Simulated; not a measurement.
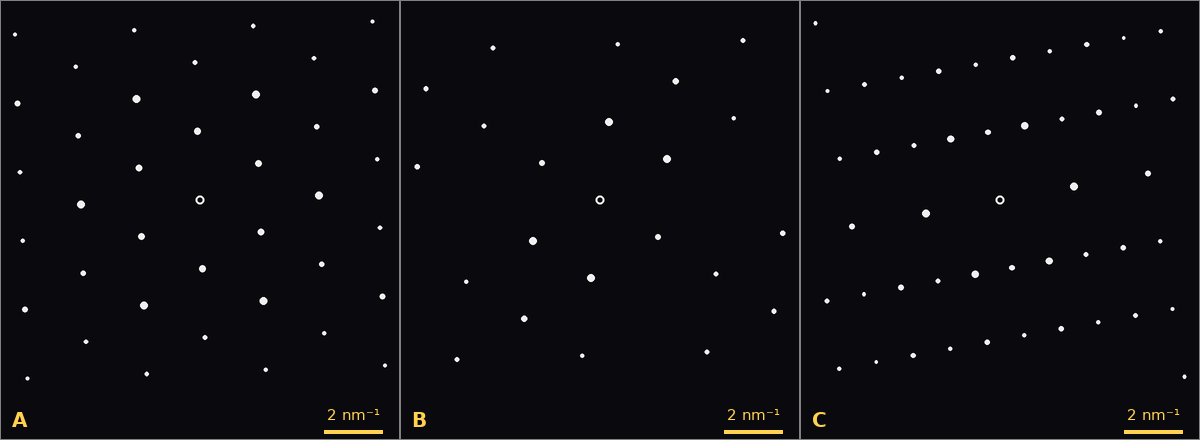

The patterns are kinematic simulations for 120 kV electrons (no multiple scattering; isotropic B = 0.5 Å²).

All three come from K, space group P6_3/mmc (No. 194), a = 4.79 Å, c = 7.60 Å (hexagonal axes). Structure: coordinates from a relaxation at fixed volume with DFT HSE06, scalar-relativistic, plane waves, PAW; the starting structure was generated, so it need not be a known form of this composition.

```cif
data_structure
_symmetry_space_group_name_H-M 'P6_3/mmc'
_symmetry_Int_Tables_number 194
_cell_length_a 4.7949
_cell_length_b 4.7949
_cell_length_c 7.5979
_cell_angle_alpha 90.000
_cell_angle_beta 90.000
_cell_angle_gamma 120.000
_cell_volume 151.28
loop_
_atom_site_label
_atom_site_type_symbol
_atom_site_symmetry_multiplicity
_atom_site_Wyckoff_symbol
_atom_site_fract_x
_atom_site_fract_y
_atom_site_fract_z
_atom_site_occupancy
K1 K 2 d 0.33333 0.66667 0.75000 1
```

> Assign the zone axes [001], [100], [101] to A, B and C.

A is [001]: hexagonal net of 1 -1 0 at d = 4.15 Å and 1 0 0 at d = 4.15 Å, at 60.0°. B is [101]: centred rectangular net of 0 1 0 at d = 4.15 Å and 1 0 -1 at d = 3.64 Å, at 64.0°. C is [100]: rectangular net of 0 0 1 (itself extinct) at d = 7.60 Å and 0 1 0 at d = 4.15 Å, at 90.0°.

Time and hardware: the HSE06 fixed-volume relaxation behind this (2 atoms in its input) took 2.7 min of wall time on 4 threads (processor not recorded). The program was a development build.
